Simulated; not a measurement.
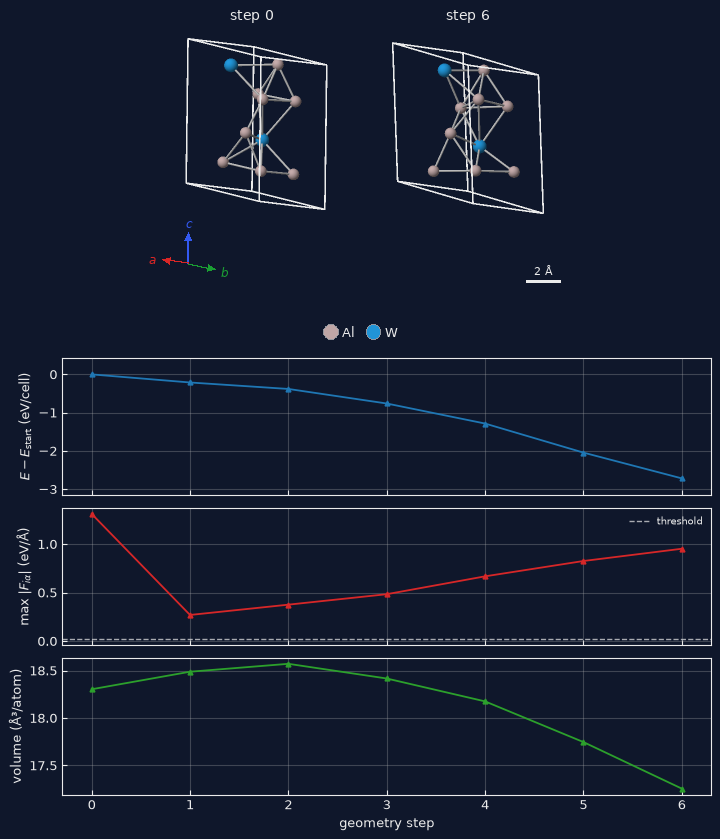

First and last geometry of a relaxation of crystalline Al₄W (a generated structure, set up in P1) (coarse preliminary run), with the history of the run. A ball-and-stick model of the cell of the calculation, reduced to other axes, seen from a free direction. Lengths and directions refer to the drawn axes.

The calculation used DFT PBE, scalar-relativistic, plane waves, PAW. Set-up: plane-wave cutoff 420 eV; k-point mesh 6 × 6 × 6; occupations gaussian; smearing width 0.2 eV; no spin polarisation; cell and atoms relaxed; force threshold 0.025 eV/Å; at most 60 steps.

Question: What do the curves and the structures tell?

Answer: The run was cut off at its time limit before the relaxation converged, so the last structure is only a point on the way. Over 6 geometry steps the energy falls by 2.717 eV per cell of the calculation. Largest force component: 1.3 eV/Å at the start, 0.95 eV/Å at the end. The pressure goes from 2.04 to 2.09 GPa. An Al atom moves most relative to the cell: 0.90 Å along [3 0 −2]. By element the largest moves are Al 0.90 Å, W 0.37 Å. The volume changes by −5.7 %, with a 4.979 → 5.214 Å (+4.7 %), b 4.996 → 5.105 Å (+2.2 %), c 8.861 → 8.540 Å (−3.6 %), α 106.1° → 111.2°, β 90.9° → 88.4°, γ 118.6° → 123.4°. Among the contacts that change: Al–Al 4.436 → 2.901 Å, Al–Al 4.401 → 2.875 Å, Al–Al 4.279 → 2.795 Å, Al–Al 4.431 → 2.985 Å. Near contacts open: Al–W (2.85 → 3.93 Å). The space group stays P1 (No. 1). The run took 7.4 min on 1 thread of Arm Neoverse V2 (shared host), peak memory 0.79 GiB.

| step | E − E(0), meV/atom | largest force component, eV/Å | pressure, GPa | volume, Å³/atom |
| --- | --- | --- | --- | --- |
| 0 | 0.00 | 1.3116 | 2.04 | 18.303 |
| 1 | -21.16 | 0.2696 | 0.58 | 18.488 |
| 2 | -38.06 | 0.3758 | -0.01 | 18.571 |
| 3 | -76.07 | 0.4836 | 0.41 | 18.417 |
| 4 | -128.45 | 0.6679 | 0.77 | 18.175 |
| 5 | -204.39 | 0.8259 | 1.25 | 17.747 |
| 6 | -271.73 | 0.9522 | 2.09 | 17.256 |
